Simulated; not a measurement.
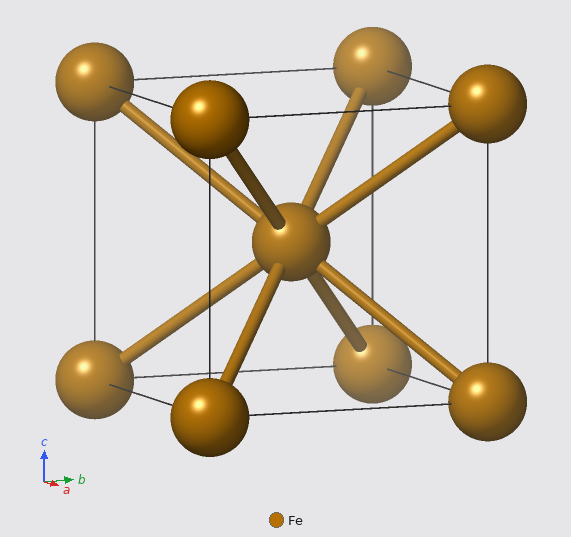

Ball-and-stick drawing of the structure, looking slightly off an axis. Lines trace the edges of the conventional unit cell.

The lattice constants are a = 2.83 Å, b = 2.83 Å, c = 2.83 Å, α = 90.00°, β = 90.00°, γ = 90.00°.

### How many atoms belong to the cell?

2 (iron), counting shared atoms by their share.

### Which Bravais lattice does it have?

Body-centred cubic.

### Name the space group.

Im-3m (No. 229), with Fe on 2a.

### Which prototype does it follow?

Body-centred cubic (W type).

### What is Fe bonded to?

Each Fe has eight Fe in a cubic arrangement at about 2.5 Å. Some metal-metal contacts may not be counted.

### How do the bonded atoms link up through the crystal?

The bonds build a three-dimensional framework.

It goes back to the standard structure of this element. Earlier steps of the study may have refined or changed the cell and positions. It went into a calculation with the program.

A run of the PBE single point behind this (2 atoms in its input) needed 55 s (wall time) on 2 threads (processor not recorded). The program was a development build.
